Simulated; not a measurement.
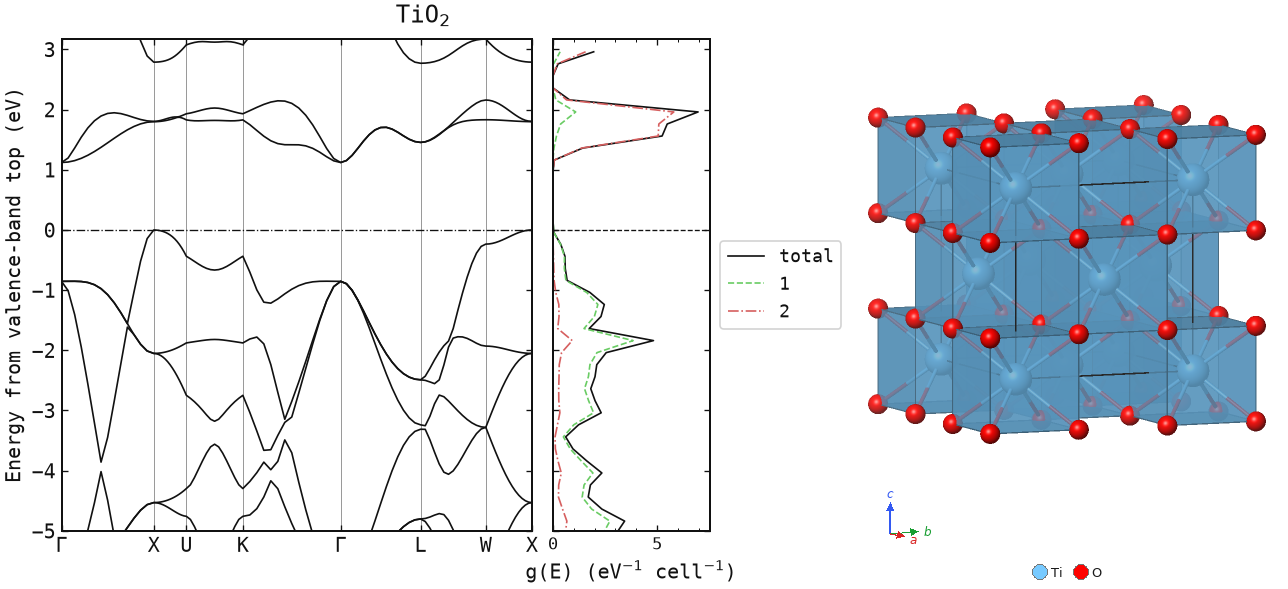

Band structure and density of states, beside the structure. Energies are counted from the top of the valence band. The path runs straight from each named point to the next. The partial curves are projected on atomic shells.

System: TiO₂, space group Fm-3m, 3 atoms in the cell.

Level of theory: DFT, PBE, all-electron LAPW, scalar-relativistic, no spin polarisation, 11×11×11 k mesh, Fermi-Dirac smearing of 0.05 eV.

Question: The numbered curves are projections. Which is which? The candidates: O, Ti.

Answer: 1 is O; 2 is Ti.

Question: Is there a gap? Give its size, its kind and where the band edges lie.

Answer: A semiconductor. The gap along this path is 1.12 eV and indirect, from the valence-band top at X to the conduction-band bottom at Γ; the smallest direct gap is 1.80 eV, at X.

Time and hardware: the run behind this (3 atoms in its input) needed 21 s on one thread of Arm Neoverse V2. The host was shared, so the time is rough. The program was a development build.
